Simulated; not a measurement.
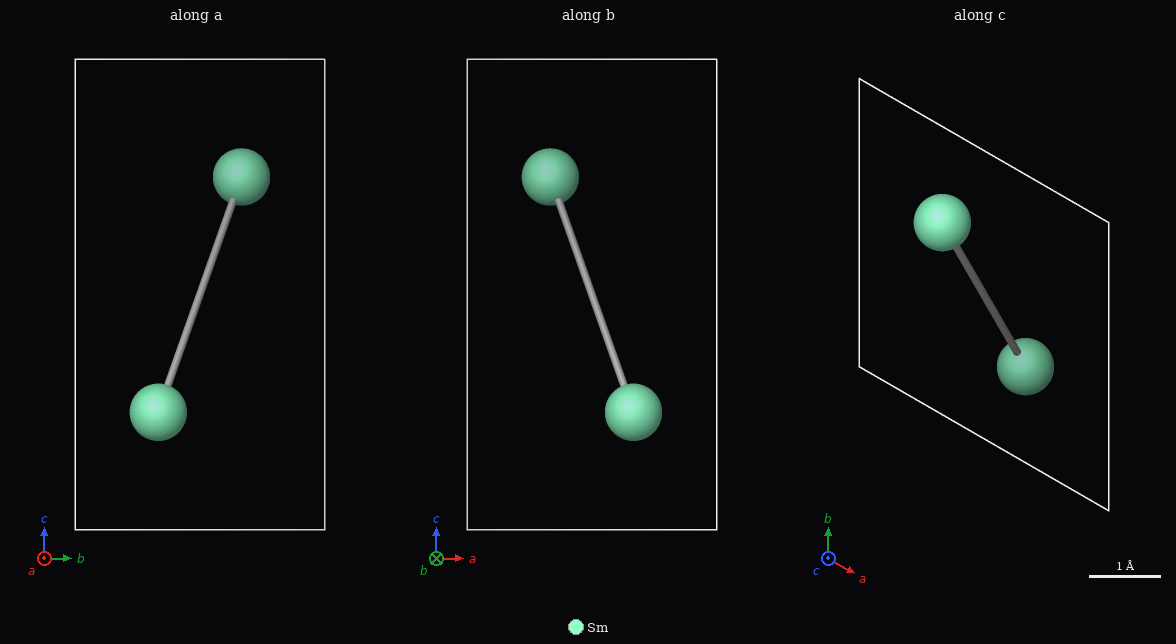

This ball-and-stick model is shown along the a axis, along the b axis and along the c axis. The lines enclose the conventional unit cell; boundary atoms appear with their images.

Lattice parameters: a = 4.0625 Å, b = 4.0625 Å, c = 6.6354 Å, α = 90.000°, β = 90.000°, γ = 120.000°.

Question: Convert the drawing into a CIF in P1 with every atom of the cell.

Answer:
```cif
data_structure
_symmetry_space_group_name_H-M 'P 1'
_symmetry_Int_Tables_number 1
_cell_length_a 4.0625
_cell_length_b 4.0625
_cell_length_c 6.6354
_cell_angle_alpha 90.000
_cell_angle_beta 90.000
_cell_angle_gamma 120.000
_cell_volume 94.84
loop_
_atom_site_label
_atom_site_type_symbol
_atom_site_fract_x
_atom_site_fract_y
_atom_site_fract_z
_atom_site_occupancy
Sm1 Sm 0.3333 0.6667 0.7500 1
Sm2 Sm 0.6667 0.3333 0.2500 1
```

Provenance: a structure type filled with this element by a generator (whether the element takes this form wasn't checked). It was relaxed at fixed volume with DFT PBE+U, scalar-relativistic, plane waves, PAW.

The PBE+U fixed-volume relaxation behind this (2 atoms in its input) took 16 s (wall time) on 4 threads (processor not recorded). The program was a development build.
